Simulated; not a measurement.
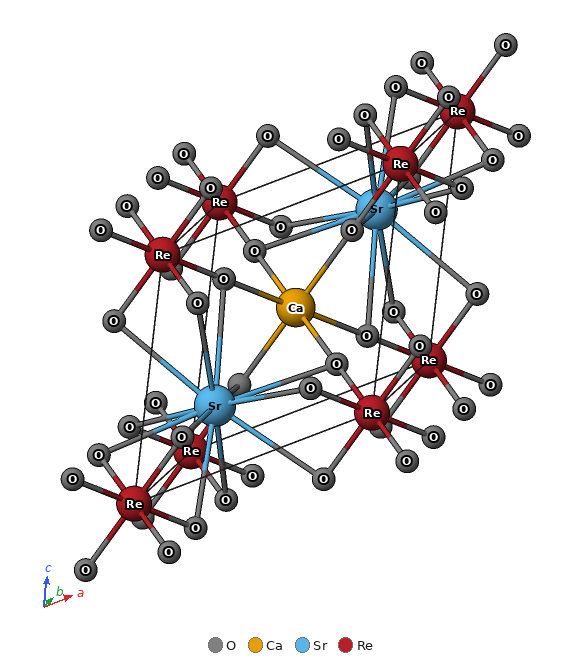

A ball-and-stick rendering, viewed slightly off an axis. One simulation cell is framed, with atoms on its boundary repeated. Some neighbours outside the box are added.

Method used: unnamed code, DFT, PAW plane waves, PBE. It ran with wavefunction cutoff 420 eV, 7×7×7 k-mesh, Fermi-Dirac smearing of 0.1 eV, no spin polarisation.

Question: Give the Bader charge of each element.

Answer: Sr +1.62 e; Ca +1.50 e; Re +2.72 e; O -1.24 e.

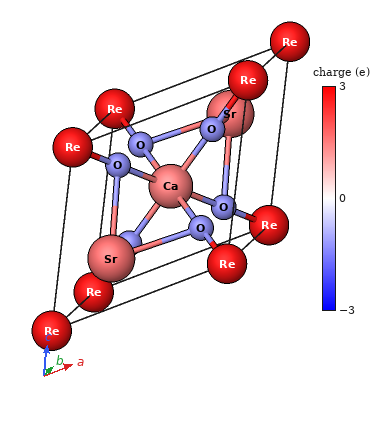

The atoms coloured by those charges.

The starting point was a generated cell, made by putting these elements into a known structure type (the compound may or may not exist in this form). Cell shown after relaxation with the program, DFT, PAW plane waves, PBE.

Cost: the run behind this (10 atoms in its input) took 68 s of wall time on 2 threads of Arm Neoverse V1, with a peak memory of 0.51 GiB. The host was shared with other jobs. The program was a development build.
